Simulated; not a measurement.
## Electronic structure of LaTiO3 in real space

```yaml
crystal:
  lattice:
    - [0.01034, 3.83274, 0.05033]
    - [0.04846, -0.05033, -3.94456]
    - [-3.99698, -0.01034, 0.04846]
  atoms:
    - { symbol: O, position: [0.50826, 0.02382, 0.47434] }
    - { symbol: O, position: [0.49317, 0.48577, 0.00884] }
    - { symbol: O, position: [0.00026, 0.50492, 0.51199] }
    - { symbol: Ti, position: [0.52114, 0.50362, 0.49888] }
    - { symbol: La, position: [0.01192, 0.99844, 0.98580] }
```

Space group P1; a generated structure, not necessarily the stable one; not relaxed (largest force 1.9 eV/Å); computed pressure about 4 GPa in this cell; spin-polarised.

Method: DFT, PAW plane waves, r2SCAN.

Core electrons are frozen (PAW), and the valence fields are smoothed inside the atomic spheres.

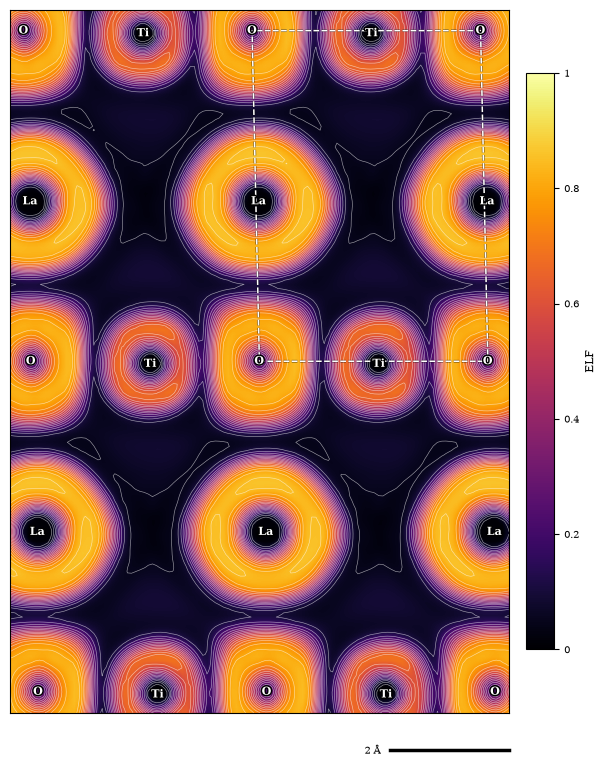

Figure 1. Electron localisation function on the (011̄) plane of the conventional cell.

Question: What do the fields say about this system?

Answer: Atoms in the plane: O, Ti and La.
Ti–O (1.84 Å): the ELF peaks at about 0.85 in the valence shell of O, 0.6 Å from its nucleus, and is about 0.20 at the midpoint (no localised pair shows between them).
La–O (2.68 Å): the ELF is about 0.15 at the midpoint (no localised pair shows between them).
The features right at Ti and La lie inside the PAW spheres, where the map follows smoothed inner orbitals and isn't to be read closely.

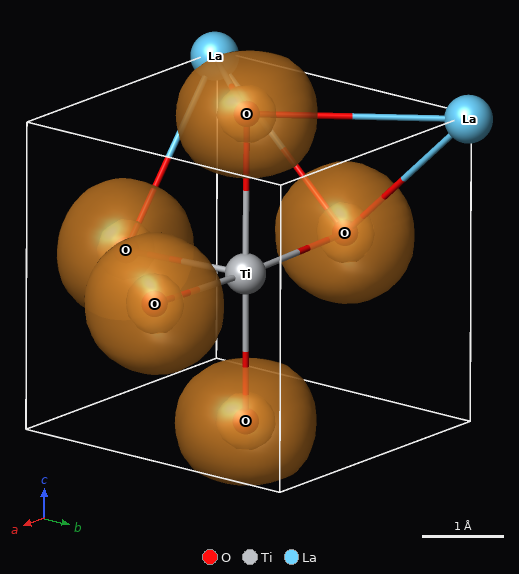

Figure 2. Isosurface of the electron localisation function at 0.7 (orange), seen at an oblique angle. Core shells are left out. Sticks mark near contacts.

Question: What do the ELF domains correspond to?

Answer: At this value the surface marks out three regions wrapped around O (the valence shell of each), counted in one cell of 5 atoms. Regions shared between cells count once. Along the contacts the grid gives the following. La–O (2.63 Å): the ELF is about 0.15 at the midpoint: no localised pair shows between them.

Question: Which way does charge flow, and how much by Bader's partition?

Answer: Electrons move from Ti and La towards O. Bader charges: O −1.37, Ti +2.08 and La +2.03 e.

Question: Metal or insulator at this level of theory?

Answer: It has no gap at the Fermi level in this calculation; for some compounds with open d or f shells that is a failure of the functional, or of the magnetic order tried, and not a property.

The run behind this (5 atoms in its input) needed 2.1 min on one thread (processor not recorded). The program was a development build.
